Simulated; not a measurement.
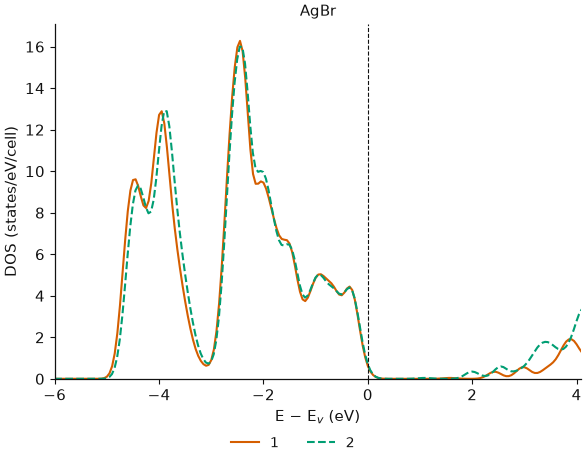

Total densities of states of AgBr, space group Cmcm, 4 atoms in the cell, h-MgO (five-fold) type, uniaxial (x) strain −4.6%, by two methods on the same cell. The curves are built from the levels of the k mesh with Gaussians 0.3 eV wide, which also blur the band edges. Each is counted from its own valence-band top.

Q: Which curve is which? The methods: PBE, r2SCAN.

A: 1 is r2SCAN; 2 is PBE. r2SCAN gives a gap of 1.57 eV and PBE gives a gap of 1.09 eV.

Settings. r2SCAN: DFT, r2SCAN, plane waves, PAW, no spin polarisation, 6×6×4 k mesh, 500 eV cutoff. PBE: DFT, PBE, plane waves, PAW, no spin polarisation, 6×6×4 k mesh, 420 eV cutoff, Fermi-Dirac smearing of 0.02 eV.

Wall-clock times with 4 atoms in the input: PBE single point, 11 s; r2SCAN single point, 19 s. They ran on 4 threads (processor not recorded). Each time covers all that its run computed. The program was a development build.
